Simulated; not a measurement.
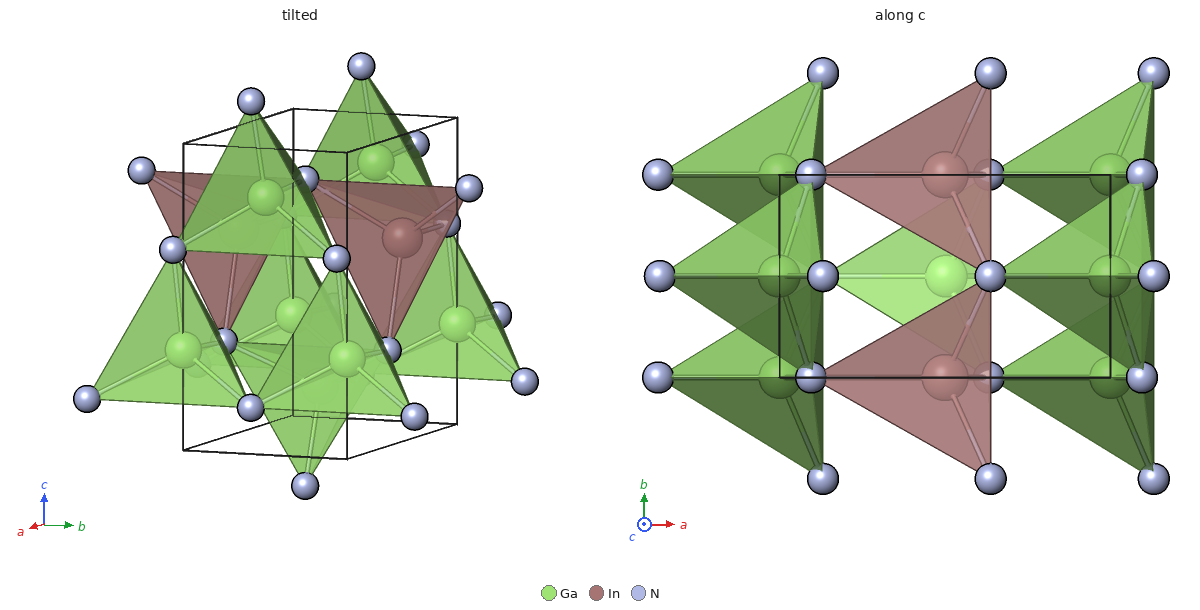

This polyhedral model is shown slightly off an axis and along the c axis. The parallelepiped is the conventional unit cell. A few atoms beyond the faces are included.

InGa₃N₄, space group Pm (No. 6), a = 5.322 Å, b = 3.263 Å, c = 5.693 Å, α = 90.00°, β = 90.12°, γ = 90.00°. Starting structure: a structure type filled with these elements by a generator (whether the compound takes this form wasn't checked). Earlier steps of the study, as a rule a relaxation of our own, may have changed the cell and positions, so they can lie some per cent off the listed ones. It was the input of a calculation with the program.

This one geometry was computed with an electronic-structure code (DFT, plane waves, PAW) at five levels of theory: PBE with spin-orbit coupling, r2SCAN, HSE06, PBE and PBE0. It was relaxed beforehand with r2SCAN.

> Which level gives the highest pressure at this volume, and what does that say about its equilibrium volume?

Highest: PBE with spin-orbit coupling (5.4 GPa) and PBE (5.5 GPa), which points to the largest equilibrium volume. Lowest, with the smallest volume: HSE06 (-0.5 GPa) and PBE0 (-0.7 GPa). Levels within 0.5 GPa of each other can't be told apart.

> How does the band gap change with the level of theory?

PBE: a gap of 1.00 eV, direct; PBE with spin-orbit coupling: a gap of 1.01 eV, direct; r2SCAN: a gap of 1.36 eV, direct; HSE06: a gap of 2.17 eV, direct; PBE0: a gap of 2.86 eV, direct.

> Collect the results in a table.

| level | cutoff (eV) | k-mesh of the run's cell | gap (eV) | pressure (GPa) |
| --- | --- | --- | --- | --- |
| PBE with spin-orbit coupling | 420 | 6×8×4 | 1.01 | 5.4 |
| r2SCAN | 500 | 6×8×4 | 1.36 | 0.0 |
| HSE06 | 420 | 4×4×4 | 2.17 | -0.5 |
| PBE | 420 | 6×8×4 | 1.00 | 5.5 |
| PBE0 | 420 | 4×4×4 | 2.86 | -0.7 |

Gaps are taken on the k-mesh or band path of each run.

Run times: 5 timed runs behind this (inputs of 8 atoms) took 14 s to 2.2 min of wall time each (median 65 s), on 4 threads of Arm Neoverse V2. For example: PBE band structure, 14 s; r2SCAN single point, 21 s; PBE0 single point, 2.1 min; HSE06 single point, 2.2 min. Launch command: `dft run input.yaml --threads 4 --pin off --max-ram 6451MiB --backend cpu --events-out ev --progress --plain --runs-dir out`. This isn't a like-for-like benchmark. The hosts were shared, and the program was a development build.
